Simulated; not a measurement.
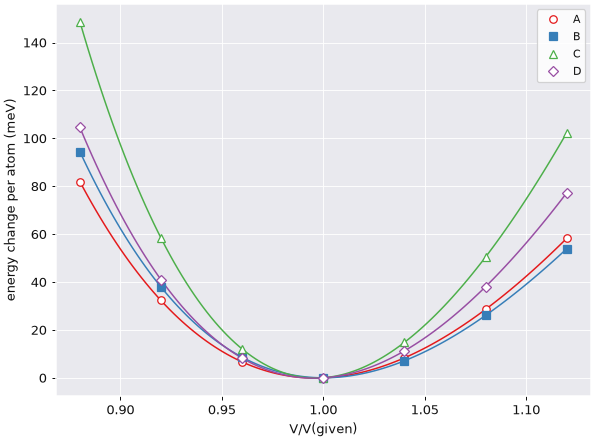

Plotted: energy change per atom against V/V(given), with one curve for each element, for Au, Co, Ni and Rh (all in space group Fd-3m (No. 227)). The labels are replaced by letters.

Computed with an electronic-structure code: plane-wave DFT, scalar-relativistic PAW made under PBE with cores redone for the functional, no dispersion; the given relaxed cell is scaled uniformly, energy at zero smearing counts from the unscaled cell, pressure at the given Fermi-Dirac smearing is positive in compression. Level: PBE, no spin polarisation.

- wave cutoff: 420 eV
- smearing width: 0.1 eV

**Which letter stands for which compound?**

A: Ni; B: Au; C: Rh; D: Co.

Caveats: held non-magnetic: a magnetic state may lie lower (Ni, Co).

Time and hardware: 28 timed runs behind this (PBE equation of state) needed 2.5 to 8.5 s of wall time each (median 4.5 s), on one thread of Intel Xeon Platinum 8259CL (Skylake/Cascade Lake). Shared hosts; development build.
